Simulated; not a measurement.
Run report: WS$_{3}$, geometry relaxation

The run: geometry relaxation of WS$_{3}$ (Pm-3m, 4 atoms in the cell). Method and program: DFT PBEsol, scalar-relativistic, plane waves, PAW, no spin polarisation.

Figures and captions count atoms from 1; the log counts them from 0 in places.

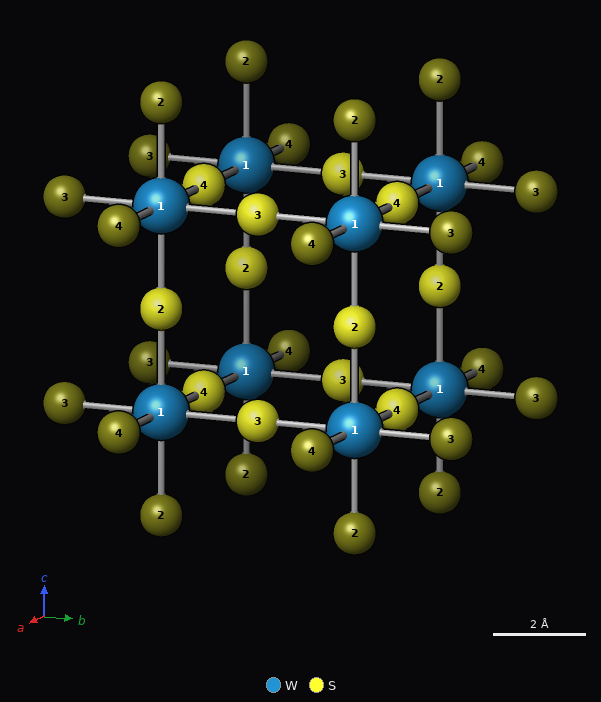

The starting structure (ball-and-stick view of the cell of the calculation, seen slightly off an axis; neighbours outside the cell are drawn fainter; atoms are numbered from 1 in the order of the input). An atom can appear more than once, as a periodic image. Near neighbours in the periodic cell (some may lie outside the picture): W has 6 S at 2.32 Å; S has 2 W at 2.32 Å.

The input:
```yaml
crystal:
  lattice:
    - [4.6369163511, 0.0, 0.0]
    - [0.0, 4.6369163511, 0.0]
    - [0.0, 0.0, 4.6369163511]
  atoms:
    - { symbol: W, position: [0.0, 0.0, 0.0] }
    - { symbol: S, position: [0.0, 0.0, 0.5] }
    - { symbol: S, position: [0.0, 0.5, 0.0] }
    - { symbol: S, position: [0.5, 0.0, 0.0] }
basis:
  ecutwfc: 420
kpoints:
  mp_grid: { grid: [10, 10, 10] }
hamiltonian:
  xc: pbesol
scf:
  occupations: { method: gaussian, width: 0.1 }
output:
  forces: true
  stress: true
  eigenvalues: true
  write_density: true
  write_potential: true
  elf: true
  volumetric_format: npy
relax:
  adjacent_minimum: "off"
  f_tol: 0.005
  max_steps: 80
  cell: { stress_tol: 0.05 }
```

Hardware: 2 threads of Intel Xeon @ 2.50GHz (Skylake/Cascade Lake), 189 GiB of memory available, shared host.

Launch command:
```bash
dft run input.yaml --threads 2 --pin off --max-ram 6144MiB --backend cpu --events-out ev --progress --plain --runs-dir out
```

What the program printed:
```
Engine: dft, x86_64-unknown-linux-gnu
Pseudopotentials: kind: paw
Pseudopotential: W, paw, valence charge 14, recommended cutoff 420 eV (normal), W.paw
Pseudopotential: S, paw, valence charge 6, recommended cutoff 420 eV (normal), S.paw
Functional definition: PBEsol
  exchange = pbesol_x
  correlation = pbesol_c
Crystal: 4 atoms, lattice volume = 99.698 Å³
Basis set: ecut = 420 eV, 1935 PW (Γ), exchange–correlation on 64×64×64 points (8 copies of the dense FFT grid, shifted against one another)
Bands: 20, of which v1, the nominal top of the filled ones, is band 16 counted from 1 (15 counted from 0)
Symmetry: 48 space group operations
Space group: Pm-3m (ITA 221), of the structure as read, at distance tolerance 4.6e-5 Å
k-points: 56 of 1000
Non-local potential: W, projectors of the file, l = 0: 3, l = 1: 2, l = 2: 2, l = 3: 1
Non-local potential: S, projectors of the file, l = 0: 2, l = 1: 2, l = 2: 2
PAW form: soft (Blöchl's): semilocal exchange-correlation on the pseudo side does not see the compensation charge
PAW frozen core: W, regenerated for the run's functional, and the local potential with it (the file was generated under x = pbe(κ = 0.804, μ = 0.2195149727645171), c = pbe(β = 0.06672455060314922))
PAW frozen core: S, regenerated for the run's functional, and the local potential with it (the file was generated under x = pbe(κ = 0.804, μ = 0.2195149727645171), c = pbe(β = 0.06672455060314922))
PAW one-centre angular grid: W, 590 points (default); XC on 64 Gauss nodes
PAW one-centre angular grid: S, 110 points (default); XC on 64 Gauss nodes
Initial density: superposition of atomic densities (neutral atoms: chi_scale 0, normalization atom), corrected by the library's trained network
Initial wavefunctions: pseudopotential atomic-orbital guess
Functional: x = pbesol(κ = 0.804, μ = 0.12345679012345678), c = pbesol(β = 0.046)
SCF iter   1: F=—  HF=-12911.435439 eV  |F-HF|=—  |Δ(HF+E_count)|=         —  Δρ=1.18e-2  dr2=2.99e-1  ethr=1.77e-3  ⟨swp⟩=5.8  Hψ=5853  notcnv=0
preconditioner: auto → Resta (q_TF=auto, 2.258 Å⁻¹)  ε∞=7.4  [insulator: Δε(μ)=0.178 eV  Ē_g=7.219 eV  σ=0.100 eV  W_gap=0.78  n_scr=18 (ndim 8)  ℏωp=18.2 eV  f_vac=0.151  D(μ)=0.48/eV (n_scr^D=0)  ε∞_Penn≈7.4]
SCF iter   2: F=—  HF=-12911.387602 eV  |F-HF|=—  |Δ(HF+E_count)|=   4.78e-2  Δρ=3.64e-3  dr2=1.95e-2  ethr=9.34e-4  ⟨swp⟩=2.1  Hψ=2203  notcnv=0
SCF iter   3: F=—  HF=-12911.383946 eV  |F-HF|=—  |Δ(HF+E_count)|=   3.66e-3  Δρ=1.31e-3  dr2=1.42e-3  ethr=6.09e-5  ⟨swp⟩=2.3  Hψ=1585  notcnv=0
SCF iter   4: F=—  HF=-12911.383845 eV  |F-HF|=—  |Δ(HF+E_count)|=   1.01e-4  Δρ=1.67e-4  dr2=3.70e-5  ethr=4.43e-6  ⟨swp⟩=2.0  Hψ=1967  notcnv=0
SCF iter   5: F=—  HF=-12911.384044 eV  |F-HF|=—  |Δ(HF+E_count)|=   2.00e-4  Δρ=5.16e-5  dr2=3.81e-6  ethr=1.16e-7  ⟨swp⟩=2.0  Hψ=1690  notcnv=0
SCF iter   6: F=—  HF=-12911.384046 eV  |F-HF|=—  |Δ(HF+E_count)|=   1.74e-6  Δρ=1.02e-5  dr2=1.54e-7  ethr=1.19e-8  ⟨swp⟩=2.2  Hψ=1712  notcnv=0
SCF iter   7: F=-12911.384046 eV  HF=-12911.384046 eV  |F-HF|=3.48e-9  |Δ(HF+E_count)|=   2.51e-7  Δρ=2.82e-6  dr2=1.52e-8  ethr=3.13e-10  ⟨swp⟩=10.4  Hψ=8677  notcnv=0
SCF 1 converged in 7 iterations: F = -12911.384046 eV  dr2 = 1.52e-8
  greatest PAW one-centre occupation: 1.000 electrons in one spin orbital (limit 2), on the W atom at site 0 (counted from 0), in its partial waves of l = 0
relax step   1: F+E_penalty+E_count = -12911.38404640 eV  Δ(F+E_penalty+E_count) = +0.000e0 eV  max|allowed force component| = 4.799e-30 eV/Å  Δτ_max = 0.0000 Å  P = +0.002 GPa  Ω = 99.698 Å³  (7 SCF iters, dr2 threshold 1.00e-7 eV, accepted)
Initial density: handed on by an earlier stage of this run
Initial wavefunctions: pseudopotential atomic-orbital guess (no wavefunctions were taken with the density)
iter 1 solved again at ethr=1.61e-7 eV; its pass at ethr=3.10e-3 eV (dr2=5.14e-5 eV) is discarded
SCF iter   1: F=—  HF=-12911.383878 eV  |F-HF|=—  |Δ(HF+E_count)|=         —  Δρ=3.25e-6  dr2=1.45e-8  ethr=1.61e-7  ⟨swp⟩=3.4  Hψ=9106  notcnv=0
eigensolver tolerance schedule: the retry pair's looser diagonalisation over-reported the residual by 3541.54 of it (diagonalisation noise at 0.22 of the residual, at the tolerance the schedule requests for it); recorded, not acted on — ethr = c·dr2/N_el stays at c = 1.0e-1
preconditioner: auto → Resta (q_TF=auto, 2.258 Å⁻¹)  ε∞=7.2  [insulator: Δε(μ)=0.168 eV  Ē_g=7.319 eV  σ=0.100 eV  W_gap=0.76  n_scr=18 (ndim 8)  ℏωp=18.2 eV  f_vac=0.146  D(μ)=0.43/eV (n_scr^D=0)  ε∞_Penn≈7.2]
SCF iter   2: F=—  HF=-12911.384046 eV  |F-HF|=—  |Δ(HF+E_count)|=   1.68e-4  Δρ=1.83e-6  dr2=5.04e-9  ethr=4.54e-11  ⟨swp⟩=3.3  Hψ=2670  notcnv=0
SCF iter   3: F=—  HF=-12911.384046 eV  |F-HF|=—  |Δ(HF+E_count)|=   3.42e-9  Δρ=1.08e-6  dr2=2.26e-9  ethr=1.58e-11  ⟨swp⟩=2.5  Hψ=1734  notcnv=0
SCF iter   4: F=—  HF=-12911.384046 eV  |F-HF|=—  |Δ(HF+E_count)|=   3.66e-9  Δρ=4.79e-7  dr2=1.18e-10  ethr=7.07e-12  ⟨swp⟩=2.0  Hψ=1792  notcnv=0
SCF iter   5: F=-12911.384046 eV  HF=-12911.384046 eV  |F-HF|=5.82e-11  |Δ(HF+E_count)|=  1.24e-10  Δρ=1.96e-7  dr2=3.63e-11  ethr=1.00e-12  ⟨swp⟩=6.7  Hψ=5612  notcnv=0
SCF 2 converged in 5 iterations: F = -12911.384046 eV  dr2 = 3.63e-11
relax step   2: F+E_penalty+E_count = -12911.38404641 eV  Δ(F+E_penalty+E_count) = -8.744e-9 eV  max|allowed force component| = 2.753e-30 eV/Å  Δτ_max = 0.0000 Å  P = +0.003 GPa  Ω = 99.698 Å³  stress off target by 2.61e-3 GPa  SCF on the basis re-selected at this cell (its energy is not comparable with the rows above)  (5 SCF iters)
```

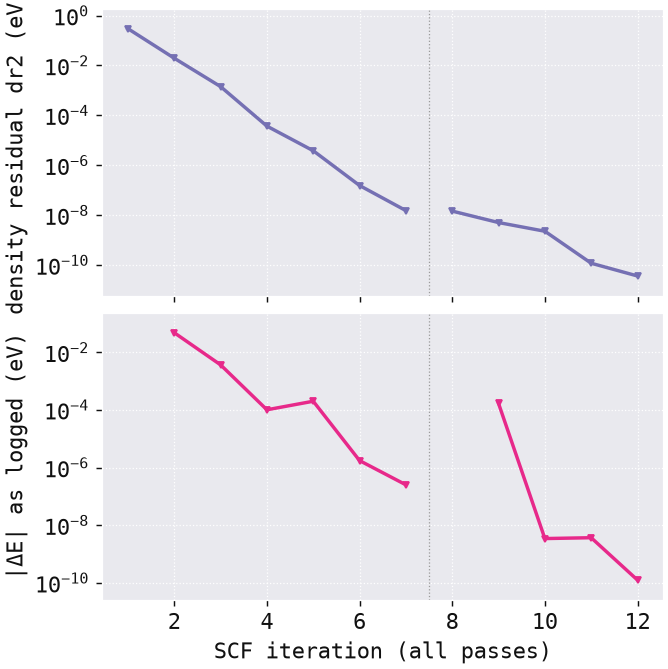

Convergence of the self-consistent field: density residual dr2 and size of the energy change against the SCF iteration. The dotted lines part the SCF passes of the relaxation: geometry steps, rejected trials and re-solves on a re-selected basis. The passes take 7 and 5 iterations.

```
basis re-selected at this cell: Δ(F+E_penalty+E_count) = -8.744e-9 eV, ΔP = +0.000 GPa vs the last step (what re-selecting the basis moved, of the pressure what is left beyond the Pulay correction that the steps carried, after the strain that the cell walked since its last selection, with what the two solves' SCF thresholds leave and, on support functions, any second-order correction that the steps lacked; it is no measure of the basis error at this ecutwfc). This SCF's stress stands 2.61e-3 GPa from its target on what of the cell is left free (relax.cell.stress_tol is 5.00e-2 GPa) and its largest allowed force component is 2.75e-30 eV/Å (relax.f_tol is 5.00e-3 eV/Å): within both
SCF converged after 5 iterations
Free energy (F): -12911.384046 eV
Harris-Foulkes:  -12911.384046 eV  (|F-HF|=5.82e-11)
Internal energy: -12911.381894 eV  (E = F + TS)
E sigma→0 (E₀):  -12911.382970 eV
Entropy (-TS):   -0.002152 eV (-0.538 meV/atom)
Fermi energy:    5.568633 eV
--- Per-component energies (eV) ---
  E_band       = -342.564742
  E_kinetic    = 769.007692
  E_local      = -2279.086513  (includes V_loc(G=0)·N_el)
  E_nonlocal   = 88.106741
  E_hartree    = 859.246709
  E_xc         = -551.094789
  E_vxc        = -497.341420  (∫ρ·V_xc dr)
  E_paw        = -10188.246603  (= ΣΔE_a)
  E_vpaw       = -141.744438  (= ΣTr[D̂ρ^β])
  E_aug_tail   = -0.000054  (compensation charges beyond the density's cutoff)
  E_ewald      = -1609.722717
  E_core_change = 0.407640  (= ΣΔE_core)
  E_smearing   = -0.002152  (= −TS)
  E_closure    = 0.000000  (closes the sum)
  Σ components = -12911.384046   (vs F -12911.384046, Δ=0.00e0)
--- Forces (eV/Å), atoms counted from 1 ---
  atom   1  W     -0.00000000     0.00000000    -0.00000000
  atom   2  S      0.00000000     0.00000000    -0.00000000
  atom   3  S      0.00000000    -0.00000000    -0.00000000
  atom   4  S      0.00000000    -0.00000000     0.00000000
  max |Σ_I F_I| component: 1.58e-30 eV/Å
--- Stress (GPa, compression-positive) ---
        0.002614       0.000000       0.000000
       -0.000000       0.002614       0.000000
        0.000000       0.000000       0.002614
  P = ⅓ Tr σ = 0.0026 GPa (0.026 kbar)
--- Band table (eV; the first three rows and the last of 56) ---
  k-point 0: bands = ["-69.4534", "-33.7098", "-33.7098", "-33.7098", "-8.5687", "-6.9293", "-6.9293", "1.4509", "1.4509", "1.4509", "3.9464", "3.9464", "3.9464", "4.4230", "4.4230", "4.4230", "5.0594", "5.0594", "5.0594", "6.7278"]
  k-point 1: bands = ["-69.4534", "-33.7105", "-33.7098", "-33.7098", "-8.5242", "-6.9267", "-6.9127", "1.2335", "1.4655", "1.4655", "3.5183", "3.5183", "3.9502", "4.3760", "4.5768", "4.6989", "4.6989", "5.2989", "5.2989", "6.7319"]
  k-point 2: bands = ["-69.4534", "-33.7125", "-33.7097", "-33.7097", "-8.4058", "-6.9199", "-6.8634", "0.6687", "1.5109", "1.5109", "2.9819", "2.9819", "3.9265", "3.9600", "4.2579", "4.8017", "4.8017", "5.9718", "5.9718", "6.7416"]
  k-point 55: bands = ["-69.4532", "-33.7172", "-33.7172", "-33.7172", "-6.5521", "-6.5521", "-6.5521", "-1.9044", "-0.2947", "-0.2947", "0.4765", "0.4765", "0.4765", "5.9679", "5.9679", "5.9679", "7.8628", "7.8628", "7.8628", "10.1363"]
--- Relaxed structure (1 steps of the walk, 1 accepted, 1 SCFs on fresh bases) ---
  F+E_penalty+E_count = -12911.38404641 eV   max|allowed force component| = 2.753e-30 eV/Å   (the final SCF, on the basis selected at the relaxed cell)
  cell:  # Å, volume = 99.6983 Å³
    - [4.6369163511, 0.0, 0.0]
    - [0.0, 4.6369163511, 0.0]
    - [0.0, 0.0, 4.6369163511]
  atoms:
    - { symbol: W, position: [0.0, 0.0, 0.0] }
    - { symbol: S, position: [0.0, 0.0, 0.5] }
    - { symbol: S, position: [0.0, 0.5, 0.0] }
    - { symbol: S, position: [0.5, 0.0, 0.0] }
```

Trajectory as extended XYZ (Å, eV, eV/Å), 2 frames, from step=1 to step=2:
```
4
Lattice="4.6369 0.0000 0.0000 0.0000 4.6369 0.0000 0.0000 0.0000 4.6369" Properties=species:S:1:pos:R:3:forces:R:3 step=1 energy=-12911.38405 pressure_GPa=0.00
W     0.0000    0.0000    0.0000    0.0000   0.0000   0.0000
S     0.0000    0.0000    2.3185    0.0000   0.0000   0.0000
S     0.0000    2.3185    0.0000    0.0000   0.0000   0.0000
S     2.3185    0.0000    0.0000    0.0000   0.0000   0.0000
4
Lattice="4.6369 0.0000 0.0000 0.0000 4.6369 0.0000 0.0000 0.0000 4.6369" Properties=species:S:1:pos:R:3:forces:R:3 step=2 energy=-12911.38405 pressure_GPa=0.00
W     0.0000    0.0000    0.0000    0.0000   0.0000   0.0000
S     0.0000    0.0000    2.3185    0.0000   0.0000   0.0000
S     0.0000    2.3185    0.0000    0.0000   0.0000   0.0000
S     2.3185    0.0000    0.0000    0.0000   0.0000   0.0000
```

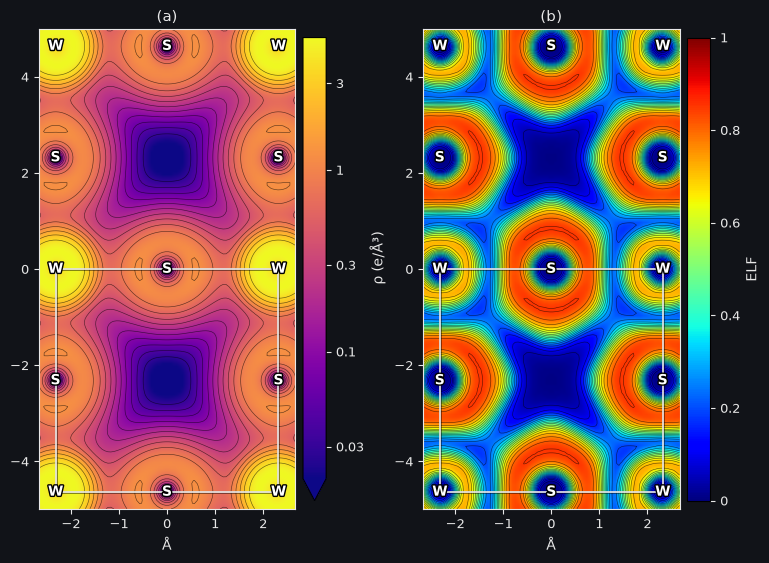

(a) valence charge density (pseudo); (b) electron localisation function on the (001) plane of the conventional cell. The section cuts through W and S sites. W–S (2.32 Å): the density is about 0.67 e/Å³ at the midpoint; the ELF is about 0.40 at the midpoint. Away from the nuclei the density in this plane falls to 0.01 e/Å³ at its lowest. The strong features right at W lie inside the PAW spheres (semicore, d or f shells) and say nothing about bonding. The plotted fields are those of the smooth pseudo-waves, so they aren't physical inside the PAW spheres.

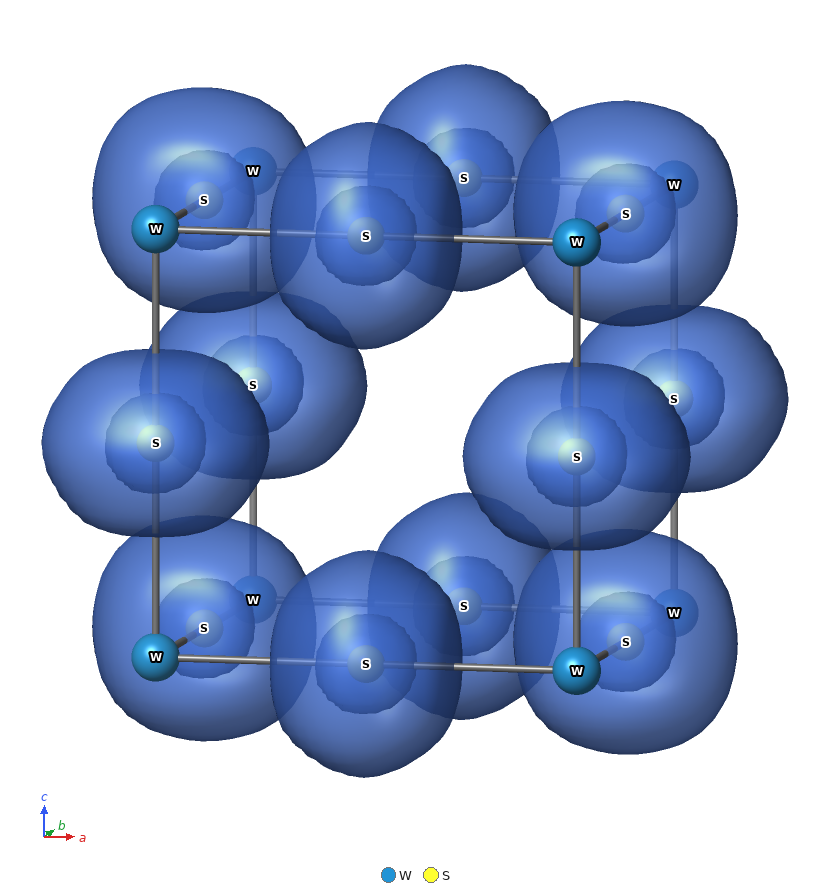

Isosurface of the ELF at 0.7 (blue), seen slightly off an axis. Core shells and regions of very low density are left out. Sticks mark near contacts. The outline is the cell set on symmetry axes. Values along some short contacts: W–S (2.32 Å): the ELF is about 0.40 at the midpoint.

Results in brief:

| quantity | value |
| --- | --- |
| outcome | converged |
| space group (tolerance 0.01 Å) | Pm-3m (221) |
| electrons treated | 32 |
| free energy | −12911.3840 eV |
| Fermi energy | 5.569 eV |
| gap on the k-point mesh | none (metallic) |
| pressure | 0.00 GPa |
| final volume | 99.70 Å³ |
| largest force (length of the vector) at the end | under 0.001 eV/Å |
| final cell | a = 4.637 Å, b = 4.637 Å, c = 4.637 Å, α = 90.00°, β = 90.00°, γ = 90.00° |
| wall time | 19 s (CPU time 34 s) |
| peak memory | 0.44 GiB |

Notes:

Spin–orbit coupling is left out, which matters for W.
